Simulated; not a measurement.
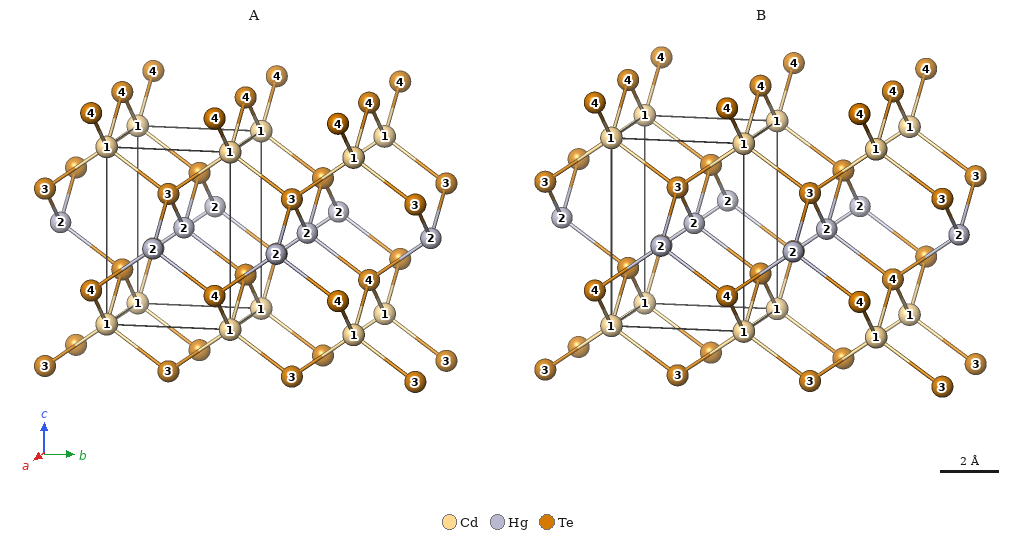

Two geometries of crystalline CdHgTe$_{2}$ (a generated structure, set up in P-4m2) (coarse preliminary run), drawn at one scale. One is the start of a relaxation, the other its converged end. The picture is a ball-and-stick view of the cell of the calculation, repeated 1 × 2 × 1 with one cell outlined, seen slightly off an axis.

Computed with DFT PBE, scalar-relativistic, plane waves, PAW. Set-up: plane-wave cutoff 420 eV; k-point mesh 4 × 4 × 4; occupations gaussian; smearing width 0.1 eV; no spin polarisation; cell and atoms relaxed; force threshold 0.04 eV/Å; at most 70 steps.

Question: Which of the two is the end point?

Answer: Structure B is the relaxed one. The energy falls by 188 meV per atom in 3 accepted moves (4 points after the start). Largest force component: 0.19 eV/Å at the start, 0.0013 eV/Å at the end. The pressure goes from 11.08 to 0.06 GPa. The SCF was repeated once at an unchanged geometry on a basis and grid sized afresh for the cell, which shifted the energy by 1.2 meV per atom at most. The largest moves relative to the cell, 0.012 Å, are those of Te3 and Te4. Te4 goes along −c. Cd and Hg stay in place. The drawn cell changes as follows: a = b 4.396 → 4.714 Å (+7.2 %), c 6.217 → 6.585 Å (+5.9 %); the volume changes by +21.8 %. Some distances before and after: Hg2–Te3 2.692 → 2.882 Å, Cd1–Te3 2.692 → 2.868 Å. The space group stays P-4m2 (No. 115).

Run time: the PBE cell relaxation behind this (4 atoms in its input) needed 21 s of wall time on one thread of Intel Xeon 6975P-C (Granite Rapids), with a peak memory of 0.47 GiB. The command was `dft run input.yaml --threads 1 --pin off --max-ram 2560MiB --backend cpu --events-out ev --progress --plain --runs-dir out`. The host was shared, so the time is rough. The program was a development build.
